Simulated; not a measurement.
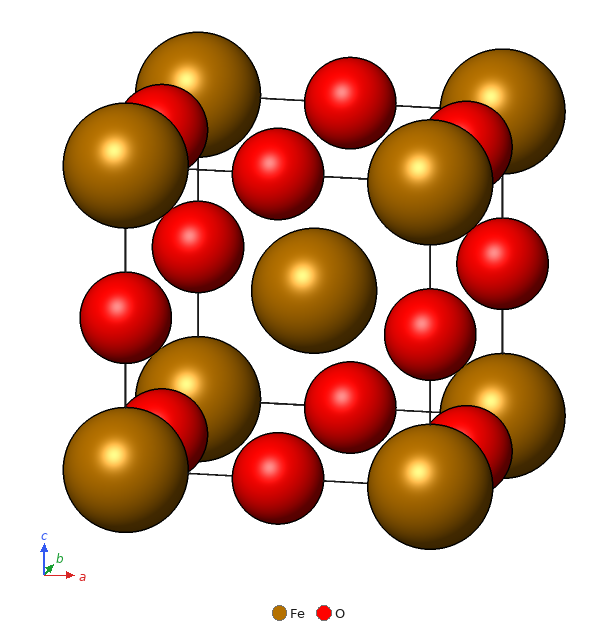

The figure gives a spheres-only picture of the atoms, viewed slightly off an axis. One conventional unit cell is outlined, and atoms on its boundary appear in each equivalent place. Cell: a = 3.69 Å, b = 3.69 Å, c = 3.69 Å, α = 90.00°, β = 90.00°, γ = 90.00°.

Starting structure: a structure type filled with these elements by a generator (whether the compound takes this form wasn't checked). Earlier steps of the study may have refined or changed the cell and positions. An electronic-structure calculation with the program was run on it.

Question: Describe the arrangement of the atoms.

Answer: Formula: Fe2O3. The atoms follow space group Pm-3m (No. 221); the Bravais lattice is primitive cubic. It has 5 atoms to the cell (2 Fe, 3 O).

All computed values are from DFT PBE, scalar-relativistic, plane waves, PAW. Settings: 420 eV cutoff, k-grid 10×10×10, Gaussian smearing of 0.1 eV, collinear spins.

Question: Which atoms carry magnetic moments in this run, and how do they order?

Answer: The state reached is ferromagnetic. Sizes: Fe 2.3 to 3.7 μB; net moment 7.2 μB in the run's cell of 5 atoms.

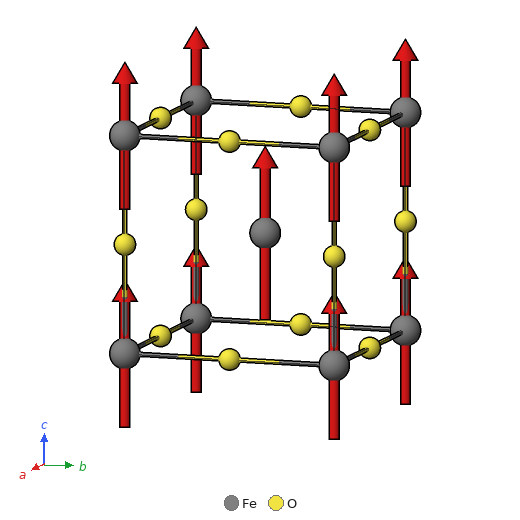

Site moments above 0.25 μB as arrows, small induced ones on non-metal atoms left out (red along the largest or up, blue against, purple across). The run's cell of 5 atoms is drawn.

Question: Is it conducting or gapped at this level?

Answer: No gap: in this calculation bands cross the Fermi level.

Question: What are the atomic charges by Bader's partition?

Answer: Fe +1.41 to +1.76 e; O -1.06 e.

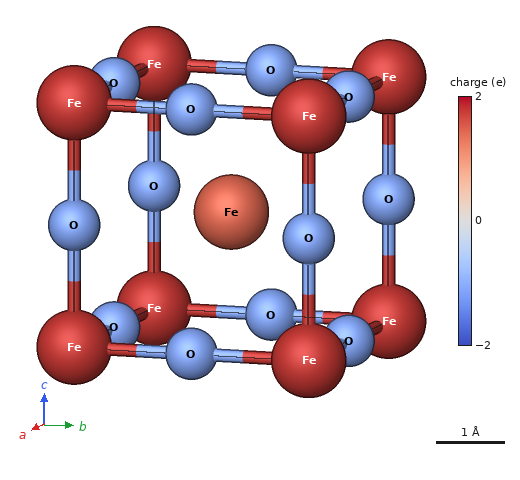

The atoms coloured by those charges. The run's cell of 5 atoms is drawn.

Question: Do the forces and the stress vanish for this geometry?

Answer: Yes. All forces vanish to within 0.01 eV/Å. The pressure is 0.0 GPa, close to zero.

A run of the calculation behind this (5 atoms in its input, 2 SCF iterations) took 60 s of wall time on one thread of Arm Neoverse V1, with a peak memory of 0.43 GiB. Command: `dft run input.yaml --threads 1 --pin off --max-ram 2048MiB --backend cpu --events-out ev --progress --plain --runs-dir out`. The host was shared with other jobs. The program was a development build.
